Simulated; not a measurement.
System: antifluorite-type Na2Te, space group Fm-3m (No. 225), 3 atoms in the primitive cell, relaxed with r2SCAN; cubic a = 7.278 Å. Run without spin-orbit coupling: PBE, built-in PAW set, 6×6×6 k mesh, 420 eV cutoff, Fermi-Dirac smearing of 0.02 eV. Run with it: PBE, built-in PAW set, 6×6×6 k mesh, 420 eV cutoff, fixed occupations. Neither carries moments.

Without spin-orbit coupling the direct gaps are 2.09 eV at Γ and 3.69 eV at L.

What does spin-orbit coupling change near the gap?

The threefold valence top at Γ (six states with spin) splits into a fourfold level on top and a twofold one 0.76 eV below it, the split-off level. The vertical gap goes from 2.09 to 1.85 eV at Γ and from 3.69 to 3.46 eV at L. A third of the splitting is 0.25 eV, which accounts for the change at Γ: the fourfold level rises by about that much. The smallest gap over all k points computed narrows from 2.09 eV (valence top at Γ, conduction bottom at Γ) to 1.85 eV.

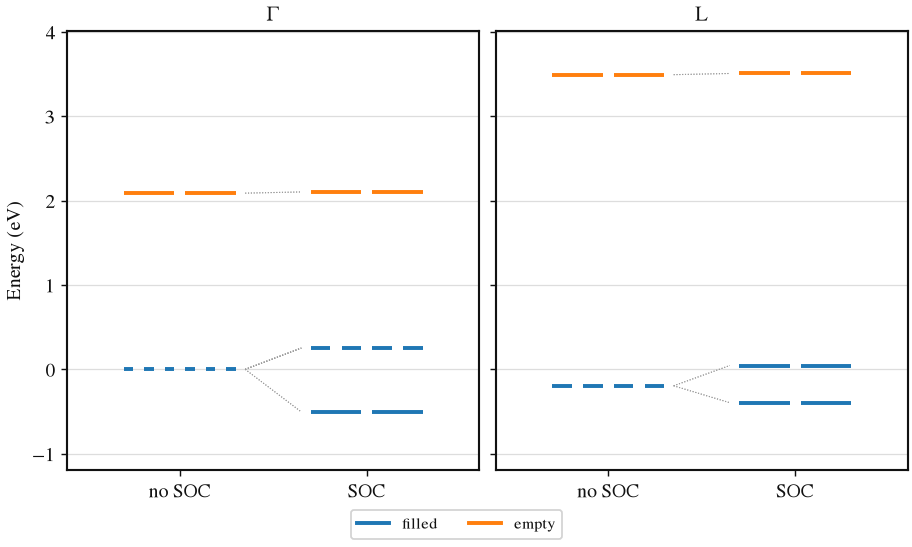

Levels at Γ and L, each bar one state with spin counted. Zero is the valence top without spin-orbit coupling, and the two sets are aligned on the mean of the six top valence states at Γ.

LDA, GGA and most meta-GGA functionals understate gaps. The cell was built by a generator and needn't be a form met in nature.

Of two timed runs behind this (inputs of 3 atoms), the shorter took 2.8 s of wall time and the longer 9.8 s, on 2 threads of Arm Neoverse V1. Among them: PBE band structure, 2.8 s. Launch command: `dft run input.yaml --threads 2 --pin off --max-ram 2211MiB --backend cpu --events-out ev --progress --plain --runs-dir out`. The hosts were shared with other jobs. The program was a development build.
